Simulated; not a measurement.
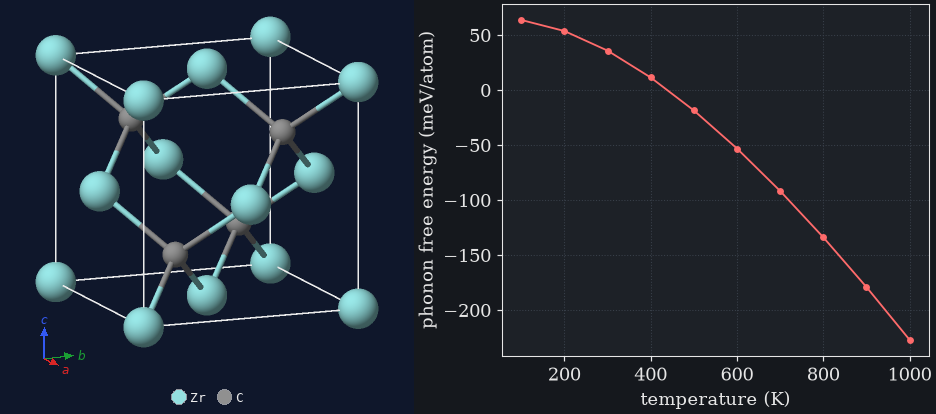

Figure. Phonon free energy against temperature for ZrC, space group F-43m (No. 216) (cell built by us, not taken from a database). The conventional cell is drawn beside the plot.

The phonon free energy falls from 64 meV/atom at temperature 100 K to −227 meV/atom at 1000 K. The zero point phonon energy is 65.8 meV/atom.

How it was computed, with an electronic-structure code: plane-wave density functional theory, PAW datasets, Gaussian smearing 0.05 eV: harmonic lattice thermodynamics at fixed volume from displacements in the supercell given. Level: PBEsol, no spin polarisation.

PAW set soft_2; wave cutoff 420 eV; k mesh of unit cell 9×9×9; supercell (3, 3, 3).

Cell as given: a = 3.568 Å, b = 3.568 Å, c = 3.568 Å, α = 60.00°, β = 60.00°, γ = 60.00°; 2 atoms.

Run time: the PBEsol phonon run behind this took 2.9 min of wall time on 4 threads of Arm Neoverse V1, with a peak memory of 4.7 GiB. The host was shared, and the program was a development build.
